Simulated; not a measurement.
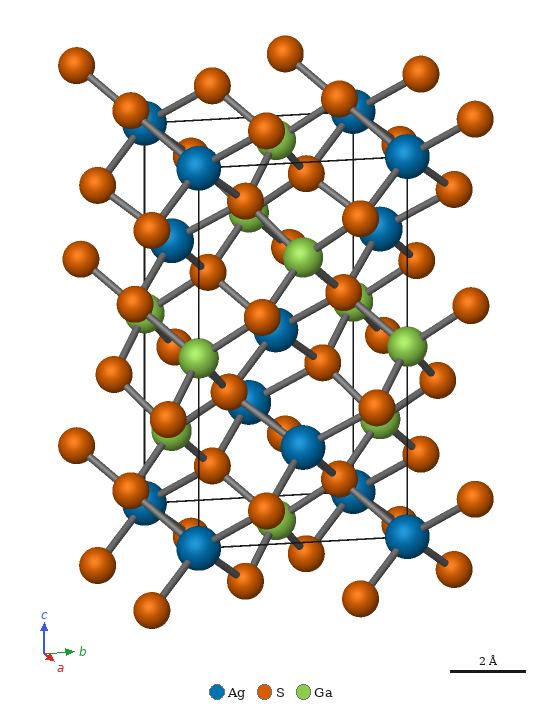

Shown here is a ball-and-stick view of the crystal, taken slightly off an axis. One conventional unit cell is framed, with atoms on its boundary repeated. Bonded atoms from the next cells complete the picture.

GaAgS₂, chalcopyrite, space group I-42d (No. 122), a = 5.756 Å, b = 5.756 Å, c = 10.393 Å, α = 90.00°, β = 90.00°, γ = 90.00°. It goes back to a structure type filled with these elements by a generator (whether the compound takes this form wasn't checked). Earlier steps of the study may have refined or changed the cell and positions. A calculation with the program used it as input.

This one geometry was computed with an electronic-structure code (DFT, plane waves, PAW) at six levels of theory: dielectric-dependent PBE0 (fraction 1/eps_inf of PBE), PBE, PBE with spin-orbit coupling, HSE06, PBE0 and LDA. It was relaxed beforehand with r2SCAN.

**Which level gives the highest pressure at this volume, and what does that say about its equilibrium volume?**

Highest: PBE (2.0 GPa) and PBE with spin-orbit coupling (2.0 GPa), which points to the largest equilibrium volume. Lowest, with the smallest volume: LDA (-3.9 GPa). Levels within 0.5 GPa of each other can't be told apart.

**How does the band gap change with the level of theory?**

LDA: a gap of 0.87 eV, direct; PBE with spin-orbit coupling: a gap of 1.08 eV, direct; PBE: a gap of 1.09 eV, direct; dielectric-dependent PBE0 (fraction 1/eps_inf of PBE): a gap of 2.10 eV, direct; HSE06: a gap of 2.25 eV, direct; PBE0: a gap of 2.91 eV, direct.

**Collect the results in a table.**

| level | cutoff (eV) | k-mesh of the run's cell | gap (eV) | pressure (GPa) |
| --- | --- | --- | --- | --- |
| dielectric-dependent PBE0 (fraction 1/eps_inf of PBE) | 420 | 4×4×4 | 2.10 | 1.2 |
| PBE | 420 | 6×6×6 | 1.09 | 2.0 |
| PBE with spin-orbit coupling | 420 | 6×6×6 | 1.08 | 2.0 |
| HSE06 | 420 | 4×4×4 | 2.25 | 0.7 |
| PBE0 | 420 | 4×4×4 | 2.91 | 0.5 |
| LDA | 420 | 6×6×6 | 0.87 | -3.9 |

Gaps are taken on the k-mesh, the band path or extra points of each run.

Run times: 6 timed runs behind this (inputs of 8 atoms) needed 3.5 s to 2 min of wall time each (median 55 s), on 4 threads of Intel Xeon 6975P-C (Granite Rapids). For example: LDA single point, 3.5 s; PBE band structure, 6.5 s; HSE06 single point, 86 s; PBE0 single point, 91 s. Launch command: `dft run input.yaml --threads 4 --pin off --max-ram 7372MiB --backend cpu --events-out ev --progress --plain --runs-dir out`. Each time covers all that its run computed. The hosts were shared, and the program was a development build.
